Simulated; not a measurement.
# RuS: single-point calculation (part 2 of 2)

The same run, continued: RuS (F-43m, 4 atoms in the cell); DFT LDA+U, scalar-relativistic, plane waves, PAW, Ueff = 4 eV on Ru atom 1 d; Ueff = 4 eV on Ru atom 3 d, spin-polarised; cutoff 420 eV, 6×6×6 k-mesh, Gaussian smearing of 0.05 eV, collinear spins. The structure was built on a prototype by a generator; it need not be a known phase. It belongs to a series of runs on one base structure; here: ferromagnetic start, free, natural orbitals of the symmetric run filled by rank.

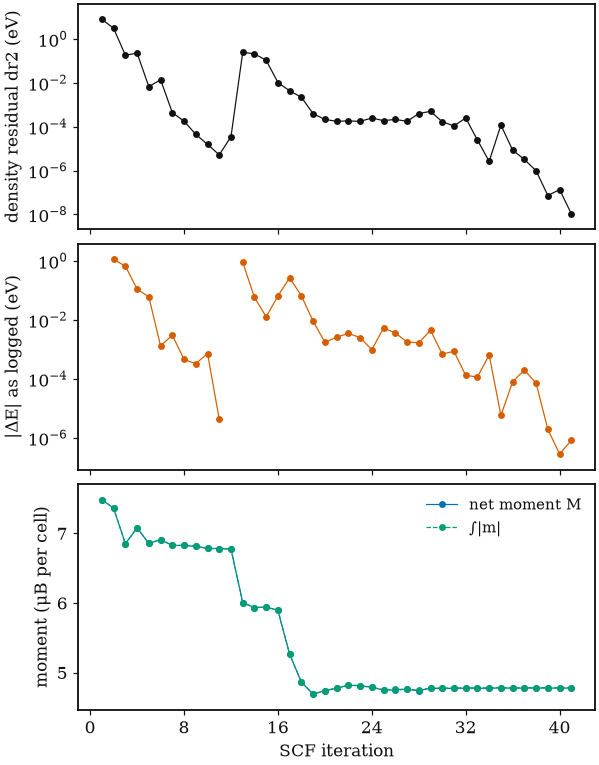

**Figure 1.** Convergence of the self-consistent field: density residual dr2, size of the energy change and magnetic moment against the SCF iteration. The residual lingers near 2 × 10⁻⁴ from about step 19 to 30 before it falls again. The net moment goes from 7.5 to 4.8 μB per cell.

```
SCF converged after 41 iterations
Magnetization: 4.7771 μB (24.3886 up, 19.6114 down)
Absolute magnetization: 4.7822 μB (∫|ρ↑−ρ↓|, with the PAW one-centre terms)
Spin contamination: 0.1229 ħ² per cell (⟨S²⟩ above its minimum at these occupations)
Per-site moments (μB) at R_I (Å): [(1.8233297695471453, 0.9875044272088901), (0.043040366991860035, 0.9875044272088901), (1.8233297695471447, 0.9875044272088901), (0.043040366991859993, 0.9875044272088901)]
Free energy (F): -13246.904798 eV
Harris-Foulkes:  -13246.904798 eV  (|F-HF|=2.33e-8)
Internal energy: -13246.900015 eV  (E = F + TS)
E sigma→0 (E₀):  -13246.902406 eV
Entropy (-TS):   -0.004783 eV (-1.196 meV/atom)
Fermi energy:    9.481808 eV
--- Per-component energies (eV) ---
  E_band       = -521.484246
  E_kinetic    = 1239.505761
  E_local      = -4565.890352  (includes V_loc(G=0)·N_el)
  E_nonlocal   = 766.629465
  E_hartree    = 1584.114813
  E_xc         = -564.439616
  E_vxc        = -644.140813  (∫ρ·V_xc dr)
  E_hubbard    = 4.692619  (on-site DFT+U / exact-exchange correction)
  E_vhub       = -18.842480  (the Hubbard potential's part of the band-sum identity)
  E_paw        = -7824.974754  (= ΣΔE_a)
  E_vpaw       = -466.974049  (= ΣTr[D̂ρ^β])
  E_aug_tail   = -0.000449  (compensation charges beyond the density's cutoff)
  E_ewald      = -3887.987266
  E_core_change = 1.449765  (= ΣΔE_core)
  E_smearing   = -0.004783  (= −TS)
  E_closure    = -0.000000  (closes the sum)
  Σ components = -13246.904798   (vs F -13246.904798, Δ=0.00e0)
--- Specified on-site occupations, and those of the state reported ---
  electrons in the specified blocks: 11.8000 specified, 14.1141 found
  site 0 (l=d) ↓: largest change of an orbital's occupation 0.6787; electrons 1.0500 specified, 2.4410 found; spectral distance 0.8312
  site 2 (l=d) ↓: largest change of an orbital's occupation 0.6787; electrons 1.0500 specified, 2.4410 found; spectral distance 0.8312
  site 0 (l=d) ↑: largest change of an orbital's occupation 0.0804; electrons 4.8500 specified, 4.6161 found; spectral distance 0.1343
  site 2 (l=d) ↑: largest change of an orbital's occupation 0.0804; electrons 4.8500 specified, 4.6161 found; spectral distance 0.1343
--- Forces (eV/Å), atoms counted from 1 ---
  atom   1  Ru     0.00000000     0.00000000    -0.00000000
  atom   2  S      0.00000000     0.00000000    -0.00000000
  atom   3  Ru     0.00000000     0.00000000    -0.00000000
  atom   4  S      0.00000000     0.00000000    -0.00000000
  max |Σ_I F_I| component: 1.39e-17 eV/Å
--- Stress (GPa, compression-positive) ---
       -8.594319       0.000000       0.000000
       -0.000000      -5.904214       0.000000
        0.000000       0.000000      -8.382387
  P = ⅓ Tr σ = -7.6270 GPa (-76.270 kbar)
--- Band table (eV; the first three rows and the last of 104) ---
  k-point 0 ↑: bands = ["-63.4685", "-63.4674", "-33.7743", "-33.7671", "-33.7386", "-33.7194", "-33.2448", "-33.2373", "-4.5993", "-3.9267", "2.7413", "3.3003", "3.3057", "3.3211", "4.6647", "4.7204", "5.1293", "5.8040", "5.9329", "6.1981", "6.9825", "7.8171", "7.8849", "10.9690", "11.3048", "11.3092", "11.3186", "14.3041", "15.8046", "16.6148", "16.6345", "16.8851"]
  k-point 1 ↑: bands = ["-63.4684", "-63.4674", "-33.7751", "-33.7688", "-33.7372", "-33.7204", "-33.2456", "-33.2390", "-4.5107", "-3.9420", "2.9165", "3.2642", "3.3866", "3.4052", "4.5212", "4.7353", "5.1345", "5.7508", "5.8836", "6.0758", "6.5959", "7.9514", "8.2802", "10.3132", "10.7961", "11.2192", "11.9656", "14.6709", "16.1195", "16.3258", "16.8541", "17.0039"]
  k-point 2 ↑: bands = ["-63.4682", "-63.4676", "-33.7763", "-33.7725", "-33.7332", "-33.7234", "-33.2468", "-33.2429", "-4.3044", "-3.9924", "3.2655", "3.3079", "3.5618", "3.5926", "4.1819", "4.6336", "5.2201", "5.2272", "5.8344", "5.8680", "7.2674", "7.6922", "9.0874", "9.1603", "9.4844", "10.8291", "13.3279", "15.1113", "16.1802", "16.1987", "16.6639", "17.4981"]
  k-point 51 ↓: bands = ["-62.0489", "-62.0486", "-32.2134", "-32.2000", "-32.1819", "-32.1818", "-31.9641", "-31.9504", "-3.6725", "-3.5464", "3.3947", "3.9855", "5.5572", "5.8718", "5.9029", "5.9094", "7.4016", "7.7411", "8.1069", "8.7324", "9.1116", "10.3479", "10.3533", "10.4140", "10.5416", "10.8836", "14.9884", "15.2215", "16.4713", "16.5629", "19.5485", "19.5722"]
Occupation matrices written to [file]
--- Löwdin populations: 4 sites ---
  site symbol       q [e]    m [muB]
     0     Ru     15.5786     2.1956
     1      S      6.2285     0.1569
     2     Ru     15.5786     2.1956
     3      S      6.2285     0.1569
  spilling = 0.008770 (of n_electrons = 44.000000)
--- Occupation matrices: 2 shells (run DFT+U table (all-electron-ortho-atomic); ε = 1.62e-2) ---
  Ru0 d_4D: site group Td (-43m); on the run's cell D2d (-42m)
  Ru0 d_4D up     Tr n = 4.6161  λ = 0.890 0.894 0.894 0.961 0.976  [3× xz 0.33 (T2 1.00) T2(1.00)/E(0.67) | 2× z2 0.50 (E 1.00) E(1.00)/A1(0.50)]
  Ru0 d_4D dn     Tr n = 2.4410  λ = 0.106 0.346 0.359 0.699 0.931  [z2 0.78 (E 1.00) E(1.00)/A1(0.72) | 2× yz 0.50 (T2 1.00) T2(1.00)/B2(0.50) | xz 1.00 (T2 1.00) T2(1.00)/E(1.00) | x2-y2 0.78 (E 1.00) E(1.00)/B1(0.72)]
  specified occupation → Ru0 d_4D up: matrix, ‖Δ‖_F = 0.1343, Tr Δ = +0.2339, displaced = 0.1234, d_λ = 0.1343; orbital distance = 0.0000
  specified occupation → Ru0 d_4D dn: matrix, ‖Δ‖_F = 0.9546, Tr Δ = -1.3910, displaced = 1.0096, d_λ = 0.8312; orbital distance = 0.5301
  Ru2 d_4D: site group Td (-43m); on the run's cell D2d (-42m)
  Ru2 d_4D up     Tr n = 4.6161  λ = 0.890 0.894 0.894 0.961 0.976  [3× xz 0.33 (T2 1.00) T2(1.00)/E(0.67) | 2× z2 0.50 (E 1.00) E(1.00)/A1(0.50)]
  Ru2 d_4D dn     Tr n = 2.4410  λ = 0.106 0.346 0.359 0.699 0.931  [z2 0.78 (E 1.00) E(1.00)/A1(0.72) | 2× yz 0.50 (T2 1.00) T2(1.00)/B2(0.50) | xz 1.00 (T2 1.00) T2(1.00)/E(1.00) | x2-y2 0.78 (E 1.00) E(1.00)/B1(0.72)]
  specified occupation → Ru2 d_4D up: matrix, ‖Δ‖_F = 0.1343, Tr Δ = +0.2339, displaced = 0.1234, d_λ = 0.1343; orbital distance = 0.0000
  specified occupation → Ru2 d_4D dn: matrix, ‖Δ‖_F = 0.9546, Tr Δ = -1.3910, displaced = 1.0096, d_λ = 0.8312; orbital distance = 0.5301
  Tr n, λ and their labels are of the run-group-symmetrised matrices; stabiliser: 8 of 32 elements of G0×{1,Θ} (closed), max defect 1.0e-15 at τ = 3.4e-3
```

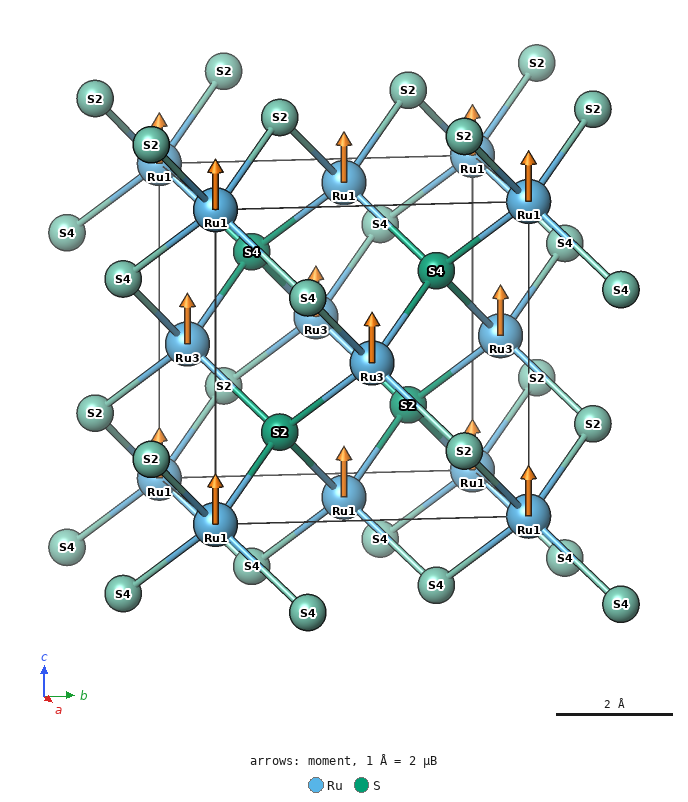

**Figure 2.** Magnetic moments of the sites as orange arrows (ball-and-stick view of the cell 2 times as large as that of the calculation, set on its symmetry axes, seen slightly off an axis; neighbours outside the cell are drawn fainter; atoms are numbered from 1 in the order of the input); small moments hardly show. The run is collinear, so the axis drawn is arbitrary. Site moments: Ru1, Ru3 (1.82 μB). They are counted near the atoms and needn't add up to the moment of the cell.

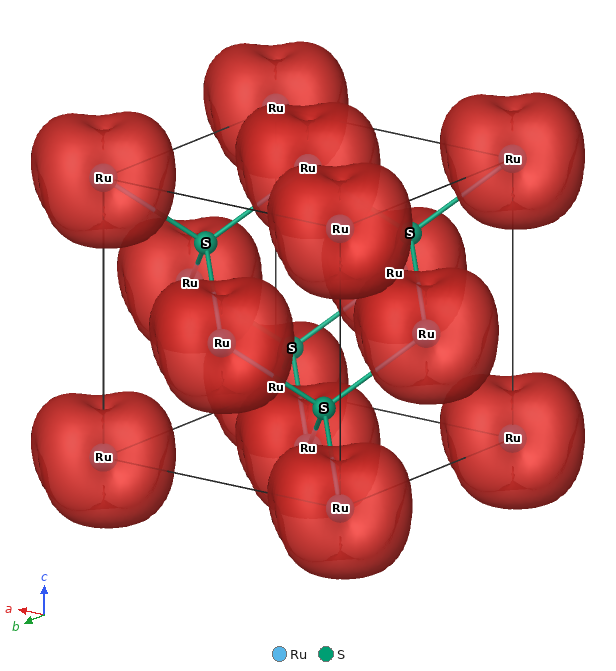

**Figure 3.** Isosurfaces of the spin density at +0.03 (red) and −0.03 e/Å³ (blue), seen at an oblique angle. Sticks mark near contacts. The outline is the cell set on symmetry axes. The cell of the calculation (4 atoms) carries 4.8 μB net. Only one sign reaches the isovalue. The plotted fields are those of the smooth pseudo-waves, so they aren't physical inside the PAW spheres.

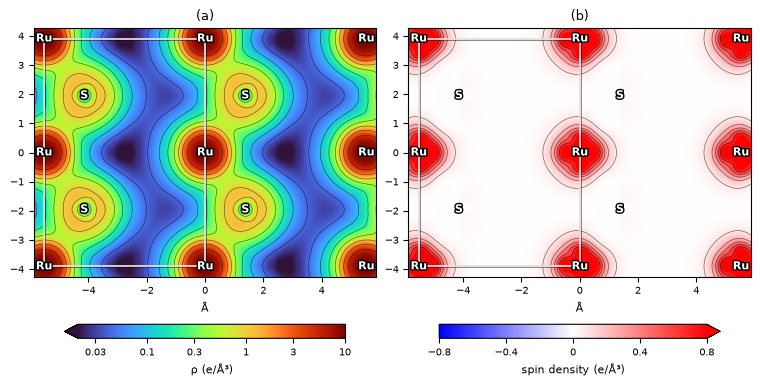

**Figure 4.** (a) valence electron density; (b) spin density on the (011) plane of the conventional cell. Ru–S (2.39 Å): the density is about 0.59 e/Å³ at the midpoint. Away from the nuclei the density in this plane falls to 0.02 e/Å³ at its lowest. The cell of the calculation (4 atoms) carries 4.8 μB net.

The run was set up as follows.

Input file:
```yaml
crystal:
  lattice:
    - [0.0, 2.7642955, 2.7642955]
    - [5.528591, 2.7642955, 2.7642955]
    - [5.528591, 5.528591, 0.0]
  atoms:
    - { symbol: Ru, position: [0.0, 0.0, 0.0], spin: 4.0 }
    - { symbol: S, position: [0.25, 0.25, 0.0] }
    - { symbol: Ru, position: [0.0, 0.0, 0.5], spin: 4.0 }
    - { symbol: S, position: [0.25, 0.25, 0.5] }
basis:
  ecutwfc: 420
  ecutrho_ratio: 4
kpoints:
  mp_grid: { grid: [6, 6, 6] }
hamiltonian:
  xc: lda
  hubbard:
    sites:
      - { site: 0, l: d, u_eff: 4.0, starting_ns: [{ spin: up, occupation_matrix: s0up }, { spin: down, occupation_matrix: s0down }] }
      - { site: 2, l: d, u_eff: 4.0, starting_ns: [{ spin: up, occupation_matrix: s2up }, { spin: down, occupation_matrix: s2down }] }
    occupation_matrices:
      s0up:
        matrix:
          - [0.97, 0.0, 0.0, 0.0, 0.0]
          - [0.0, 0.97, 0.0, 0.0, 0.0]
          - [0.0, 0.0, 0.97, 0.0, 0.0]
          - [0.0, 0.0, 0.0, 0.97, 0.0]
          - [0.0, 0.0, 0.0, 0.0, 0.97]
      s0down:
        matrix:
          - [0.58125, 0.0, 0.0, 0.4671, 0.0]
          - [0.0, 0.02, 0.0, 0.0, 0.0]
          - [0.0, 0.0, 0.02, 0.0, 0.0]
          - [0.4671, 0.0, 0.0, 0.40875, 0.0]
          - [0.0, 0.0, 0.0, 0.0, 0.02]
      s2up:
        matrix:
          - [0.97, 0.0, 0.0, 0.0, 0.0]
          - [0.0, 0.97, 0.0, 0.0, 0.0]
          - [0.0, 0.0, 0.97, 0.0, 0.0]
          - [0.0, 0.0, 0.0, 0.97, 0.0]
          - [0.0, 0.0, 0.0, 0.0, 0.97]
      s2down:
        matrix:
          - [0.58125, 0.0, 0.0, 0.4671, 0.0]
          - [0.0, 0.02, 0.0, 0.0, 0.0]
          - [0.0, 0.0, 0.02, 0.0, 0.0]
          - [0.4671, 0.0, 0.0, 0.40875, 0.0]
          - [0.0, 0.0, 0.0, 0.0, 0.02]
    ns_hold: { iters: 10 }
scf:
  occupations: { method: gaussian, width: 0.05 }
  lower_state_search: "off"
  max_iter: 150
output:
  forces: true
  stress: true
  eigenvalues: true
  populations: true
  hubbard: { sites: [{ site: 0, l: d }, { site: 2, l: d }] }
  write_density: true
  write_potential: true
  elf: true
  volumetric_format: npy
magnetization:
  spin_polarized: true
```

Launch command:
```bash
dft run input.yaml --threads 2 --pin off --max-ram 3072MiB --backend cpu --events-out ev --progress --plain --runs-dir out
```

Summary:

| quantity | value |
| --- | --- |
| outcome | converged |
| space group (tolerance 0.01 Å) | F-43m (216) |
| electrons treated | 44 |
| free energy | −13246.9048 eV |
| Fermi energy | 9.482 eV |
| gap on the k-point mesh | none (metallic) |
| net moment of the cell | 4.78 μB |
| integrated absolute moment | 4.78 μB |
| pressure | −7.63 GPa |
| largest force (length of the vector) | under 0.001 eV/Å |
| hardware | 2 threads of Arm Neoverse V2, 112 GiB of memory available, shared host |
| wall time | 72 s (CPU time 2.3 min) |
| peak memory | 0.48 GiB |

Remarks:

The program warns: the typed occupations were not kept; the occupation matrices lower the symmetry. The cell is under a tension of 7.6 GPa at this level, so it is not at its volume of zero pressure.
